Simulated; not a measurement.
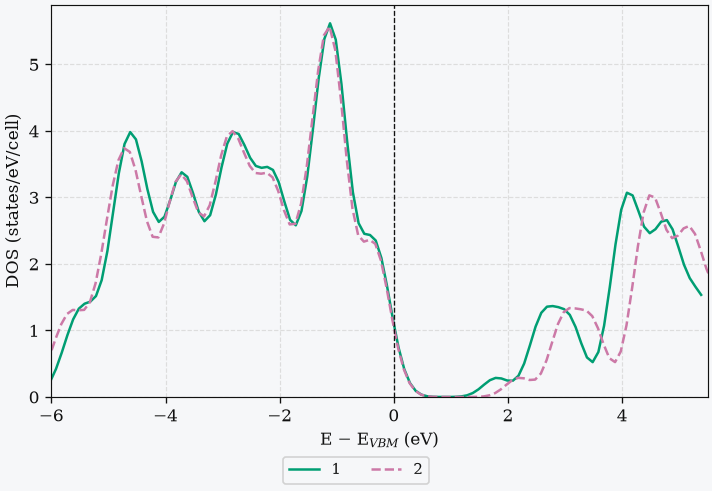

Total densities of states of LiNbO₃ (cubic perovskite type before straining), space group P4/mmm (No. 123), 5 atoms in the cell, relaxed with r2SCAN, then under −1.5 % uniaxial x strain (a = 3.933 Å, c = 3.874 Å (tetragonal axes)), by two methods on the same cell. The DOS curves are built from the levels of the k mesh with Gaussians 0.55 eV wide, which also blur the band edges; ripples of that width can come from the mesh. Each is counted from its own valence-band top.

Question: Which curve is which? The methods: r2SCAN, PBE.

Answer: 1 is PBE; 2 is r2SCAN. PBE gives a gap of 1.76 eV and r2SCAN gives a gap of 2.15 eV.

Settings. PBE: built-in PAW set, no spin polarisation, no spin-orbit coupling, 6×6×6 k mesh, 420 eV cutoff, Fermi-Dirac smearing of 0.02 eV. r2SCAN: built-in PAW set, no spin polarisation, no spin-orbit coupling, 6×6×6 k mesh, 500 eV cutoff, fixed occupations.

Gaps are the smallest over all k points computed. The cell is at 7 GPa in PBE and 3 GPa in r2SCAN. LDA, GGA and most meta-GGA functionals understate gaps. The cell was built by a generator and needn't be a form met in nature. r2SCAN: the PAW data sets were made with another functional.

Wall times with 5 atoms in the input: PBE single point, 2 s; r2SCAN single point, 5.1 s. They ran on 2 threads (processor not recorded). The times give a sense of scale, and aren't a controlled comparison. The program was a development build.
